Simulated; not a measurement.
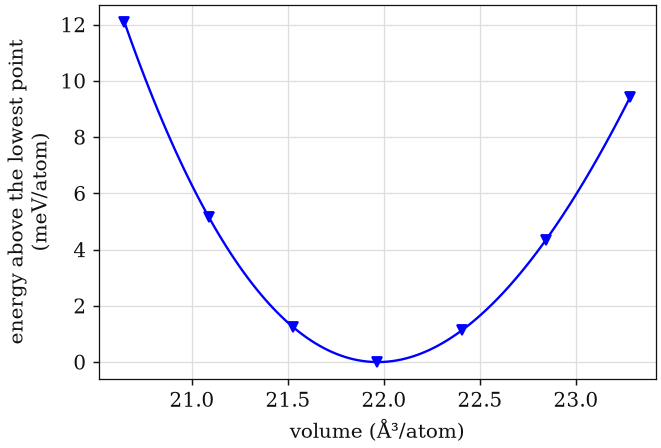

The plot gives the computed energy above the lowest point against volume for In₂O, space group Fm-3m (No. 225) (one of a set of cubic test structures, which need not be the stable phase).

Computed with a development build: equation of state of a cubic crystal from periodic Kohn-Sham density functional theory without spin, third-order Birch-Murnaghan fit to the free energies; pressure corrected for the finite basis. Level: PBE.

structure type antifluorite; atoms in cell 3; space group number 225; lattice centring face-centred primitive; k mesh 29×29×29; occupation method Fermi–Dirac; occupation width 0.06123 eV; wave cutoff 420 eV; datasets soft-1 PAW; density tolerance 1e−07 eV; bands 20; density cutoff ratio 4; search for lower states default.

> Give the fitted equation-of-state parameters.

A third-order Birch–Murnaghan fit gives V0 = 21.97 Å³/atom, B0 = 43.2 GPa and B′ = 5.0.

Caveats: cubic model structure, not the ambient form.
